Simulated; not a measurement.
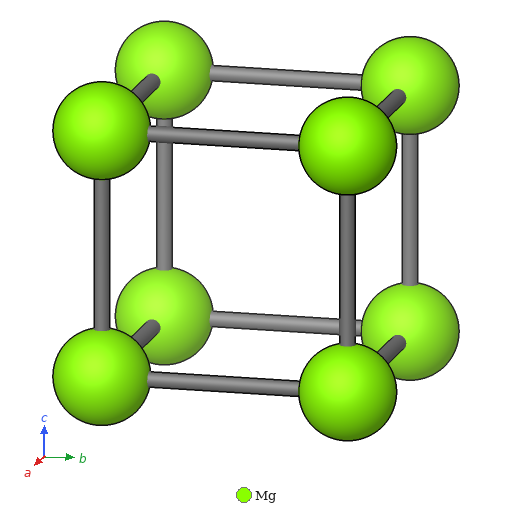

System: Mg, space group Pm-3m (No. 221). The picture shows the conventional cell.

The given structure:
```yaml
crystal:
  lattice:
    - [2.99583, 0.00000, 0.00000]
    - [0.00000, 2.99583, 0.00000]
    - [0.00000, 0.00000, 2.99583]
  atoms:
    - { symbol: Mg, position: [0.00000, 0.00000, 0.00000] }
```

One of the inputs:
```
crystal:
  lattice:
    - [2.9553408843, 0.0, 0.0]
    - [0.0, 2.9553408843, 0.0]
    - [0.0, 0.0, 2.9553408843]
  atoms:
    - { symbol: Mg, position: [0.0, 0.0, 0.0] }
hamiltonian:
  xc: pbesol
  pseudopotentials:
    kind: paw
    paw:
      Mg: "pseudopotentials/Mg.paw"
basis:
  ecutwfc: 420
  fft_grid_basis: typed
kpoints:
  mp_grid: { grid: [12, 12, 12], shift: [0, 0, 0] }
magnetization:
  spin_polarized: false
scf:
  occupations: { method: fermi_dirac, width: 0.1 }
  lower_state_search: "off"
output:
  stress: true
  write_density: true
  write_potential: true
  elf: true
  volumetric_format: npy
```

How it was computed, with an electronic-structure code: plane-wave DFT, scalar-relativistic PAW made under PBE with cores redone for the functional, no dispersion; the given relaxed cell is scaled uniformly, energy at zero smearing counts from the unscaled cell, pressure at the given Fermi-Dirac smearing is positive in compression. Level: PBEsol, no spin polarisation.

wave cutoff 420 eV; smearing width 0.1 eV; k mesh 12×12×12.

V(given) is 26.89 Å³/atom.

Predict the energy change per atom against V/V(given). The V/V(given) takes the values 0.88, 0.92, 0.96, 1.00, 1.04, 1.08, 1.12.

A third-order Birch–Murnaghan fit gives V0 = 26.92 Å³/atom, B0 = 23.9 GPa and B′ = 3.8. The energy change per atom is 36.20 meV at V/V(given) 0.88 and 23.55 meV at 1.12; the lowest computed point is at V/V(given) 1.00 (0.00 meV).

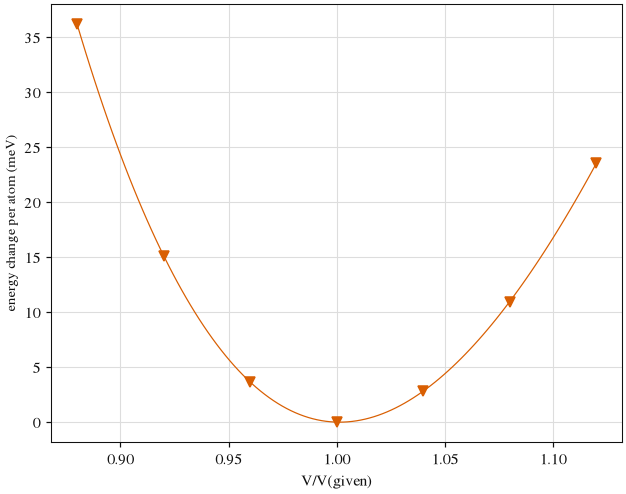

Timing: 7 timed runs behind this (PBEsol equation of state) took 0.42 to 0.56 s of wall time each (median 0.48 s), on 2 threads of Intel Xeon 6975P-C (Granite Rapids). The hosts were shared with other jobs. The program was a development build.
